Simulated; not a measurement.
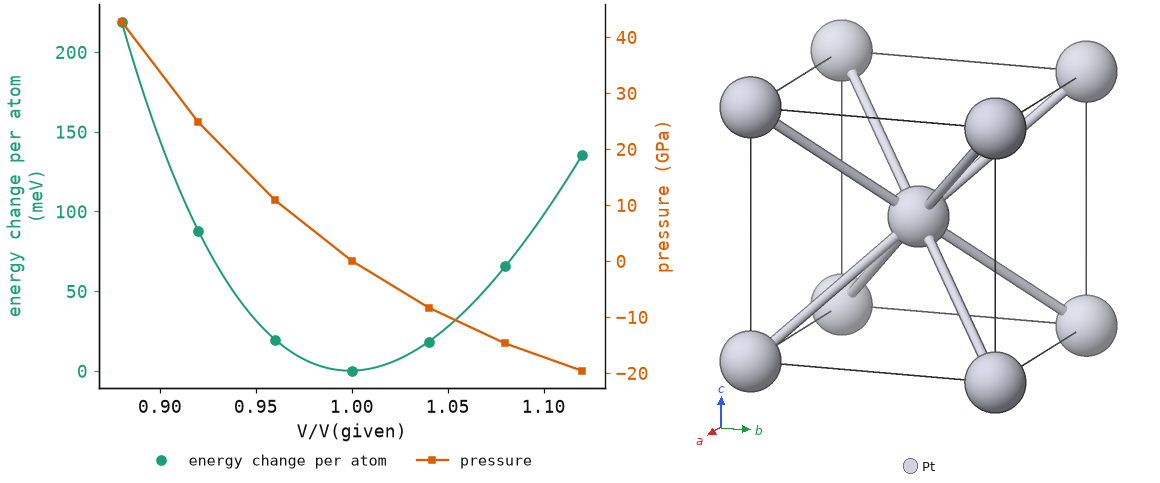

Energy change per atom and pressure against V/V(given) for Pt, space group Im-3m (No. 229). The conventional cell is drawn beside the plot.

V(given) is 15.85 Å³/atom.

A third-order Birch–Murnaghan fit gives V0 = 15.84 Å³/atom, B0 = 238 GPa and B′ = 5.4. The energy change per atom is 219 meV at V/V(given) 0.88 and 135 meV at 1.12; the lowest computed point is at V/V(given) 1.00 (0 meV). The pressure falls from 42.75 GPa at V/V(given) 0.88 to −19.62 GPa at 1.12, and changes sign near 1.00.

Method: plane-wave DFT, scalar-relativistic PAW made under PBE with cores redone for the functional, no dispersion; the given relaxed cell is scaled uniformly, energy at zero smearing counts from the unscaled cell, pressure at the given Fermi-Dirac smearing is positive in compression. Level: PBE, no spin polarisation.

- wave cutoff: 420 eV
- smearing width: 0.1 eV
- k mesh: 16×16×16

Structure:
```
Pt
1.0
    -1.58248    1.58248    1.58248
     1.58248   -1.58248    1.58248
     1.58248    1.58248   -1.58248
Pt
1
Direct
  0.00000 0.00000 0.00000
```

Input of one of the runs behind the figure:
```
crystal:
  lattice:
    - [-1.5610957336, 1.5610957336, 1.5610957336]
    - [1.5610957336, -1.5610957336, 1.5610957336]
    - [1.5610957336, 1.5610957336, -1.5610957336]
  atoms:
    - { symbol: Pt, position: [0.0, 0.0, 0.0] }
hamiltonian:
  xc: pbe
  pseudopotentials:
    kind: paw
    paw:
      Pt: "pseudopotentials/Pt.paw"
basis:
  ecutwfc: 420
  fft_grid_basis: typed
kpoints:
  mp_grid: { grid: [16, 16, 16], shift: [0, 0, 0] }
magnetization:
  spin_polarized: false
scf:
  occupations: { method: fermi_dirac, width: 0.1 }
  lower_state_search: "off"
output:
  stress: true
```

Command:
```bash
dft run input.yaml --threads 1 --pin off --max-ram 3584MiB --backend cpu --events-out ev --progress --plain --runs-dir out
```

Run times: 7 timed runs behind this (PBE equation of state) needed 2.4 to 3.8 s of wall time each (median 2.8 s), on one thread of Intel Xeon Platinum 8259CL (Skylake/Cascade Lake). The hosts were shared, and the program was a development build.
